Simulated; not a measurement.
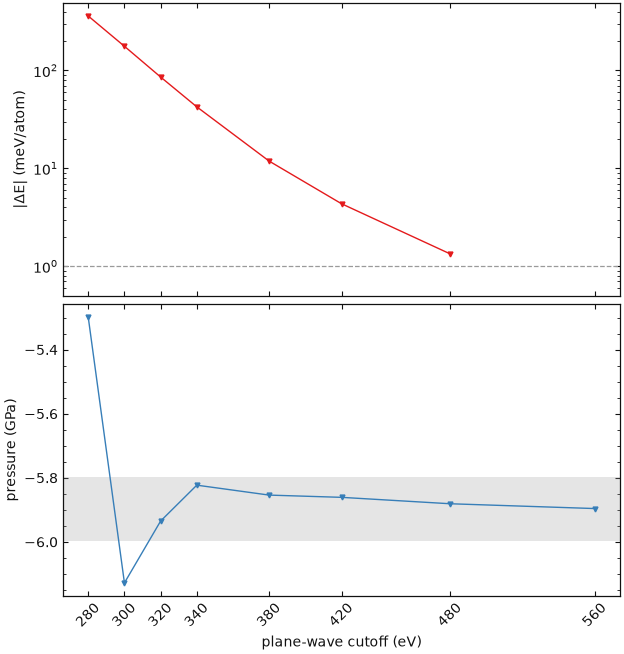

One cell, run at 8 values of the plane-wave cutoff (density cutoff scaled with it).
CdO (R3m, 2 atoms in the cell); HSE06, plane waves, PAW datasets; 4×4×4 k-mesh, Fermi–Dirac smearing of 0.05 eV.
ΔE is the free energy less its value at the largest setting, 560 eV.
Dashed lines or grey bands mark the tolerance: 1 meV/atom and 0.1 GPa.
The pressure holds the program's Pulay correction for the finite basis; without it, low cutoffs would be much further off.
The atoms sit off their equilibrium sites.

> From which setting is the free energy converged to 1 meV/atom?

The free energy at the last setting but one, 480 eV, is still more than 1 meV/atom from the largest setting's value, so the scan doesn't show it converged. It is off by 360 meV/atom at 280 eV, 43 meV/atom at 340 eV and 1.3 meV/atom at 480 eV (always above it). The smaller bases give higher energies, which fall towards the limit as the basis grows.

> How does the pressure behave (tolerance 0.1 GPa)?

The pressure is within 0.1 GPa of the largest setting's value from 320 eV on. It is −5.30 GPa at 280 eV, −6.13 GPa at 300 eV and −5.90 GPa at 560 eV.
